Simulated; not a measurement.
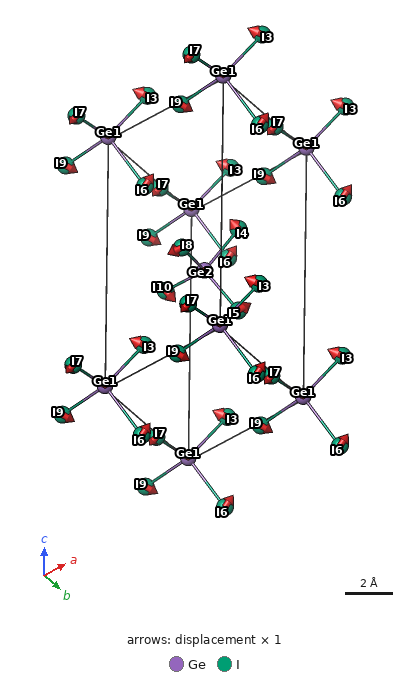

A relaxation of a crystal of GeI$_{4}$ (a generated structure, set up in P1) (coarse preliminary run). The starting structure is drawn; red arrows show the displacements (the part carried along by the change of the cell is left out), at their true length.

Style: ball-and-stick. Shown: the cell of the calculation, from a free direction.

These are results of DFT PBE, scalar-relativistic, plane waves, PAW, not measurements.

The input:
```yaml
crystal:
  lattice:
    - [4.2704445262, -4.2312967906, 4.1745229701]
    - [4.224082197, 4.2400015463, -4.1194558852]
    - [0.0637718406, 8.7693104567, 8.5919909753]
  atoms:
    - { symbol: Ge, position: [0.0019621189, -0.0055439828, 0.0101870027] }
    - { symbol: Ge, position: [0.4877807017, 0.5016639329, 0.5011445499] }
    - { symbol: I, position: [0.2061930281, 0.1757701415, 0.1766640107] }
    - { symbol: I, position: [0.6636617175, 0.659675911, 0.6695453564] }
    - { symbol: I, position: [0.6791190504, 0.6476123525, 0.3349584373] }
    - { symbol: I, position: [0.183226869, 0.1928073922, 0.8256342877] }
    - { symbol: I, position: [-0.0251713872, 0.6500924506, 1.0015610715] }
    - { symbol: I, position: [0.5268286812, 0.175341817, 0.489246673] }
    - { symbol: I, position: [0.6342787567, -0.0074099051, 0.9846619609] }
    - { symbol: I, position: [0.1421204638, 0.5099898902, 0.50639665] }
basis:
  ecutwfc: 420
kpoints:
  mp_grid: { grid: [2, 2, 1] }
hamiltonian:
  xc: pbe
scf:
  occupations: { method: gaussian, width: 0.1 }
  lower_state_search: "off"
output:
  forces: true
  stress: true
  eigenvalues: true
relax:
  adjacent_minimum: "off"
  f_tol: 0.025
  max_steps: 60
  cell: { stress_tol: 0.25 }
```

Command:
```bash
dft run input.yaml --threads 1 --pin off --max-ram 3072MiB --backend cpu --events-out ev --progress --plain --runs-dir out
```

Question: Atoms of which element are displaced furthest, and by how much?

Answer: Iodine: up to 0.75 Å, against 0.13 Å for germanium.

Question: What happened in the run?

Answer: Over 12 accepted moves (14 points after the start) the energy falls by 72.8 meV per atom. The largest force component goes from 1.5 to 0.0098 eV/Å. Pressure: −0.15 GPa at the start and 0.00 GPa at the end. The line search rejected the trial step at point 9 of the run, counted from 0. The SCF was repeated once at an unchanged geometry on a basis and grid sized afresh for the cell, which shifted the energy by 0.3 meV per atom at most. I8 moves most relative to the cell: 0.75 Å roughly along [−3 −1 0]. Largest moves by element: I 0.75 Å, Ge 0.13 Å. The volume changes by +4.7 %, with a 7.319 → 7.461 Å (+1.9 %), b 7.266 → 7.451 Å (+2.6 %), c 12.277 → 12.657 Å (+3.1 %), α 88.7° → 83.9°, β 90.6° → 95.7°, γ 108.8° → 112.0°. Some distances before and after: Ge1–I6 2.767 → 2.558 Å, Ge1–I9 2.702 → 2.555 Å, Ge1–I7 2.450 → 2.553 Å, Ge1–I3 2.634 → 2.557 Å. Bond angles that change, for instance: I5–Ge2–I8 96.7° → 111.0°, I3–Ge1–I9 119.3° → 110.9°, I8–Ge2–I10 116.4° → 108.5°. The space group stays P1 (No. 1).

Limits of the set-up: without a dispersion correction the spacing of layers or molecules that only dispersion holds together is unreliable.

Timing: the PBE cell relaxation behind this (10 atoms in its input) took 4.5 min of wall time on one thread of Arm Neoverse V2, with a peak memory of 0.84 GiB. The host was shared, and the program was a development build.
